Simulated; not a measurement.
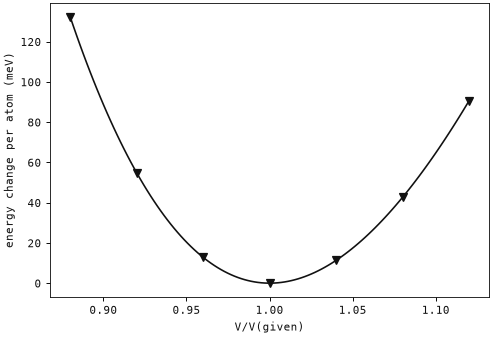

Plotted: energy change per atom against V/V(given).

Computed with an electronic-structure code: plane-wave DFT, scalar-relativistic PAW made under PBE with cores redone for the functional, no dispersion; the given relaxed cell is scaled uniformly, energy at zero smearing counts from the unscaled cell, pressure at the given Fermi-Dirac smearing is positive in compression. Level: RPBE, no spin polarisation.

For which of these solids was it computed?
A. Ta, P6_3/mmc (No. 194), 19.1 Å³/atom
B. Mg, Fd-3m (No. 227), 42.3 Å³/atom
C. C, Fd-3m (No. 227), 5.8 Å³/atom

Answer. C, C: energy change per atom from 0 meV to 132 meV, V0 5.777 Å³/atom, B0 418 GPa. The others give: Ta, energy change per atom from 0 meV to 191 meV, V0 19.07 Å³/atom, B0 183 GPa; Mg, energy change per atom from 0.00 meV to 22.01 meV, V0 42.18 Å³/atom, B0 9.88 GPa.

Cost: 21 timed runs behind this (RPBE equation of state; inputs of 2 atoms) took 0.44 to 2.6 s of wall time each (median 1.4 s), on 2 threads of Arm Neoverse V1 (where recorded). Some hosts were shared, and the program was a development build.
